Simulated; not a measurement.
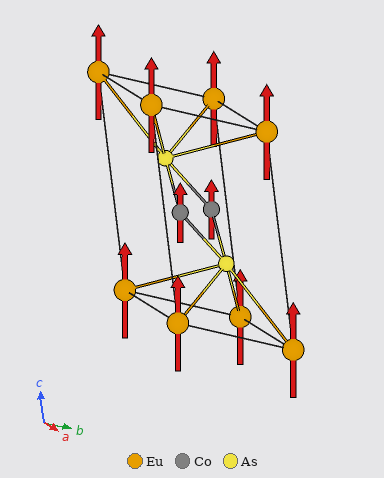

We look at a ball-and-stick model of the crystal slightly off an axis. The cell (the run's own, in a reduced setting) is outlined; an atom on or near a face, edge or corner is repeated at each equivalent position. Arrows are the site magnetic moments above 0.25 μB (those induced on non-metal atoms are left out); longer means larger, and red and blue are up and down (without spin-orbit coupling the axis itself is arbitrary).

This is the state reached for EuCo₂As₂. Level of theory and settings: unnamed code, DFT PBE+U, scalar-relativistic, plane waves, PAW, a plane-wave cutoff of 420 eV, k-points about 0.22 Å⁻¹ apart, Gaussian smearing of 0.05 eV, U_eff = 6.00 eV on Eu f, collinear spins.

> Which kind of magnetic order is this?

Ferromagnetic (within this cell). Site moments: 1 Eu +7.0 μB and 2 Co +0.6 μB. The net spin moment of the whole cell is 8.3 μB.

Its origin is a structure type known for this compound. It was relaxed at fixed volume with DFT PBE+U, scalar-relativistic, plane waves, PAW.

At this level of theory the run's own cell isn't at rest (stretched, at -5 GPa), so its distances can differ from those at equilibrium, the more so the softer the solid, and its magnetic state may change on relaxation.

Time and hardware: the PBE+U fixed-volume relaxation behind this (5 atoms in its input) needed 1.7 min of wall time on 4 threads of Arm Neoverse V2, with a peak memory of 1.3 GiB. The command was `dft run input.yaml --threads 4 --pin off --max-ram 7168MiB --backend cpu --events-out ev --progress --plain --runs-dir out`. The host was shared, and the program was a development build.
